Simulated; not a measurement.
## Geometry relaxation, with input and output: Ru

System: Ru (1 atom in the cell).
Method: DFT, r2SCAN, plane waves, PAW.

The structure is a generated one, with these elements put on the sites of a known structure type; it need not be a known phase.

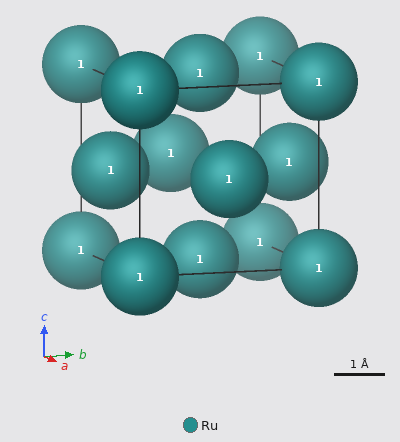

Fig. 1: The starting structure (spheres-only view of the cell 4 times as large as that of the calculation, set on its symmetry axes, seen slightly off an axis; atoms are numbered from 1 in the order of the input).

## The input
```yaml
crystal:
  lattice:
    - [0.0, 1.897952, 1.897952]
    - [1.897952, 0.0, 1.897952]
    - [1.897952, 1.897952, 0.0]
  atoms:
    - { symbol: Ru, position: [0.0, 0.0, 0.0] }
  symmetry: { tolerance: 0.0003 }
kpoints:
  mp_grid: { grid: [8, 8, 8], shift: [0, 0, 0] }
magnetization:
  spin_polarized: false
scf:
  occupations: { method: tetrahedron_uncorrected }
  algorithm: direct_min
hamiltonian:
  pseudopotentials: { kind: paw }
  xc: r2scan
basis:
  ecutwfc: 500
output:
  forces: true
  stress: true
  eigenvalues: true
relax:
  max_steps: 40
  cell: {}
```

Run on 1 CPU thread, shared host.

Launched with:
```bash
dft run input.yaml --threads 1 --pin off --max-ram 2560MiB --backend cpu --events-out ev --progress --plain --runs-dir out
```

## What the program printed
```
Error: inconsistent input (scf.algorithm, scf.occupations.method): direct minimisation with tetrahedron occupations — the free energy that is minimised is that of smeared or fixed occupations, and a tetrahedron fill has neither; use a smearing scheme or fixed occupations, or the default algorithm without scf.convergence.dm_fallback
```

## Outcome

- outcome: refused by the program
- space group (tolerance 0.01 Å): Fm-3m (225)

## What went wrong

Settings noted for this run: scf.occupations.method set to tetrahedron_uncorrected (from fermi_dirac); scf.algorithm set to direct_min. The program refused the input: “inconsistent input (scf.algorithm, scf.occupations.method): direct minimisation with tetrahedron occupations — the free energy that is minimised is that of smeared or fixed occupations, and a tetrahedron fill has neither; use a smearing scheme or fixed occupations, or the default algorithm without scf.convergence.dm_fallback”

Cost: the run behind this lasted 0.01 s of wall time on one thread (processor not recorded). The program was a development build.
